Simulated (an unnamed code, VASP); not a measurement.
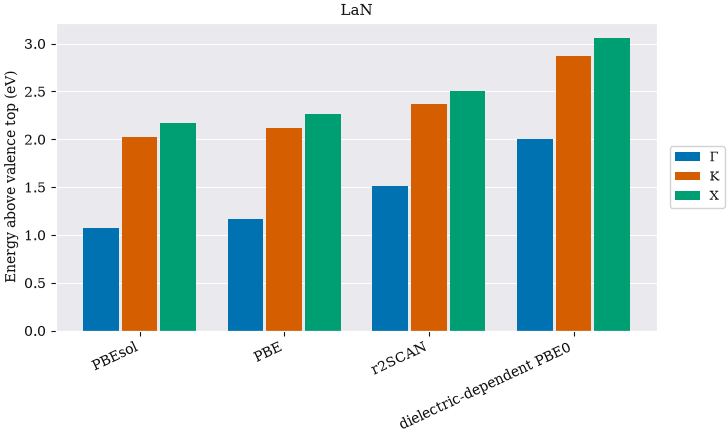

Lowest conduction level at each named k point, counted from the valence-band top at X, by several methods on one cell of zincblende LaN, space group F-43m (No. 216), 2 atoms in the primitive cell, relaxed with r2SCAN; cubic a = 5.605 Å. All runs are without spin-orbit coupling and carry no moments.

| method | program | Γ (eV) | K (eV) | X (eV) |
| --- | --- | --- | --- | --- |
| PBEsol | VASP | 1.07 | 2.02 | 2.17 |
| PBE | unnamed code | 1.17 | 2.12 | 2.26 |
| r2SCAN | unnamed code | 1.51 | 2.37 | 2.51 |
| dielectric-dependent PBE0 | unnamed code | 2.00 | 2.87 | 3.06 |

Question: One method is left out: PBE0. Predict its row. It was run as: PBE0, unnamed-code PAW set, 6×6×6 k mesh, 420 eV cutoff, fixed occupations (unnamed code).

Answer: Exact exchange opens the gap over the semilocal values shown, the highest of which is 1.51 eV (r2SCAN) at Γ. PBE0 gives 2.85 eV at Γ, 3.68 eV at K and 3.91 eV at X, which is +1.68 eV from PBE at Γ.

Question: Does PBE0 shift these levels rigidly from PBE?

Answer: The shifts are +1.68 eV at Γ, +1.56 eV at K and +1.65 eV at X, and at points that aren't plotted +2.05 eV (L) and +1.56 eV (W): over the named points that both runs hold, a spread of 0.49 eV on a mean of 1.70 eV, so one shift describes them only roughly.

Question: How do the methods rank at Γ?

Answer: From low to high: PBEsol 1.07, PBE 1.17, r2SCAN 1.51, dielectric-dependent PBE0 2.00, PBE0 2.85 eV. Too close to rank are PBEsol against PBE (different programs, potentials and cutoffs).

Settings. PBEsol: VASP PAW recommended PBE set, 8×8×8 k mesh, 520 eV cutoff, Gaussian smearing of 0.01 eV (VASP 6.6.1). PBE: unnamed-code PAW set, 8×8×8 k mesh, 420 eV cutoff, Fermi-Dirac smearing of 0.02 eV (unnamed code). r2SCAN: unnamed-code PAW set, 8×8×8 k mesh, 500 eV cutoff, fixed occupations (unnamed code). dielectric-dependent PBE0: unnamed-code PAW set, 6×6×6 k mesh, 420 eV cutoff, fixed occupations (unnamed code).

These are five of the 7 methods that were run on this cell. The runs come from different programs and meshes, which adds differences of its own. Spin-orbit coupling is left out, which matters for La. The usual form of LaN is rocksalt. PBEsol, r2SCAN, dielectric-dependent PBE0 and PBE0: the PAW data sets were made with another functional. PBEsol, PBE and r2SCAN: semilocal functionals put the empty 4f levels of La too low. LDA, GGA and most meta-GGA functionals understate gaps. dielectric-dependent PBE0 and PBE0: the k mesh is thin for exact exchange.

Wall times: PBE band structure in the unnamed code, 1.9 s on 2 threads; r2SCAN single point in the unnamed code, 3.5 s on 2 threads; PBE0 single point in the unnamed code, 76 s on 2 threads. Between them, the runs used 1 to 2 threads of Arm Neoverse V1 or Intel Xeon Platinum 8488C. The hosts were shared with other jobs. The unnamed code was a development build.
